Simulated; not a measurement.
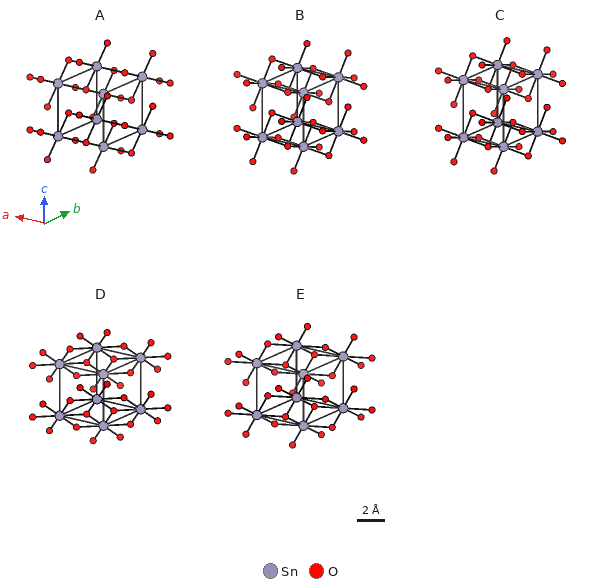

5 geometries from one relaxation of crystalline SnO2 (a generated structure, set up in P-3m1) (coarse preliminary run), in shuffled order. A ball-and-stick model of the cell of the calculation, seen from a free direction.

Level of theory: DFT PBE, scalar-relativistic, plane waves, PAW. Set-up: plane-wave cutoff 420 eV; k-point mesh 6 × 6 × 4; occupations gaussian; smearing width 0.1 eV; no spin polarisation; cell and atoms relaxed; force threshold 0.04 eV/Å; at most 70 steps.

> Order the frames from highest to lowest energy.

D, E, A, B, C. They are steps 0, 2, 4, 6, 15, at +5.213 eV per cell of the calculation, +2.739 eV per cell of the calculation, +1.232 eV per cell of the calculation, +46.3 meV per cell of the calculation relative to the last. The largest moves relative to the cell, 0.94 Å, are those of O atoms. Sn stays in place. The volume changes by −6.5 %, with a = b 3.523 → 3.228 Å (−8.4 %), c 4.655 → 5.184 Å (+11.3 %). Among the contacts that change: O–Sn 2.035 → 2.120 Å. Bond angles that change, for instance: Sn–O–Sn 119.9° → 99.2°, O–Sn–O 60.1° → 80.8°, O–Sn–O 119.9° → 99.2°. The space group stays P-3m1 (No. 164). After 12 accepted moves (15 points after the start) the energy has fallen by 5.213 eV per cell of the calculation. Largest force component: 1.8 eV/Å at the start, 0.0032 eV/Å at the end. Pressure: 38.28 GPa at the start and 0.18 GPa at the end. At 3 points the geometry stayed and the basis and grid were re-selected for the new cell (energy shift of 6.5 meV per cell of the calculation at most each time). The run took 23 s on 1 thread of Arm Neoverse V1 (shared host), peak memory 0.31 GiB.

Limits of the set-up: without a dispersion correction the spacing of layers or molecules that only dispersion holds together is unreliable.
